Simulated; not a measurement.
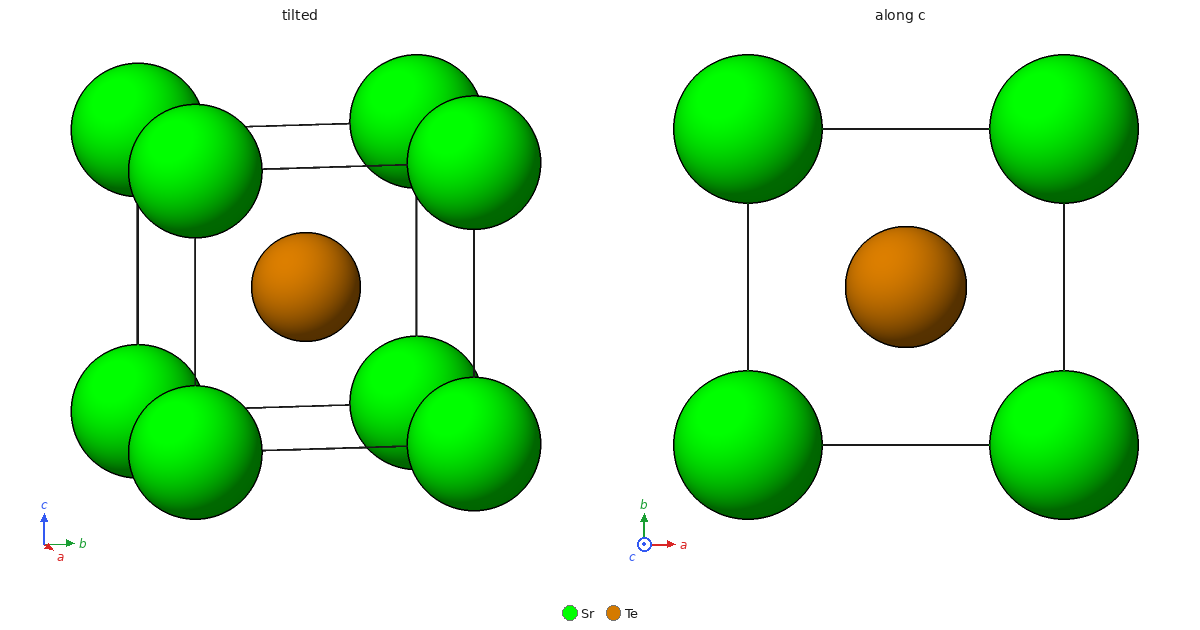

View slightly off an axis and along the c axis, drawn as a spheres-only model. One conventional unit cell is framed, with atoms on its boundary repeated.

SrTe, caesium chloride (CsCl, B2) type, space group Pm-3m (No. 221), a = 3.943 Å, b = 3.943 Å, c = 3.943 Å, α = 90.00°, β = 90.00°, γ = 90.00°. The structure was taken from a structure type filled with these elements by a generator (whether the compound takes this form wasn't checked). The cell was then strained or its atoms displaced on purpose. An electronic-structure calculation with the program was run on it.

This one geometry was computed with an electronic-structure code (DFT, plane waves, PAW) at three levels of theory: PBE, r2SCAN and HSE06. It was relaxed with r2SCAN and then strained.

How does the band gap change with the level of theory?

Answer. PBE: a gap of 0.29 eV, direct; r2SCAN: a gap of 0.72 eV, direct; HSE06: a gap of 0.91 eV, direct.

Collect the results in a table.

Answer.
| level | cutoff (eV) | k-mesh of the run's cell | gap (eV) | pressure (GPa) |
| --- | --- | --- | --- | --- |
| PBE | 420 | 6×6×6 | 0.29 | 4.8 |
| r2SCAN | 500 | 6×6×6 | 0.72 | 4.8 |
| HSE06 | 420 | 4×4×4 | 0.91 | 4.6 |

Gaps are taken on the k-mesh, the band path or extra points of each run.

Wall times with 2 atoms in the input: PBE single point, 3.2 s; r2SCAN single point, 4.9 s; HSE06 single point, 81 s. They ran on 4 threads (processor not recorded). Launch command: `dft run input.yaml --threads 4 --pin off --max-ram 3686MiB --backend cpu --events-out ev --progress --plain --runs-dir out`. This isn't a like-for-like benchmark. The program was a development build.
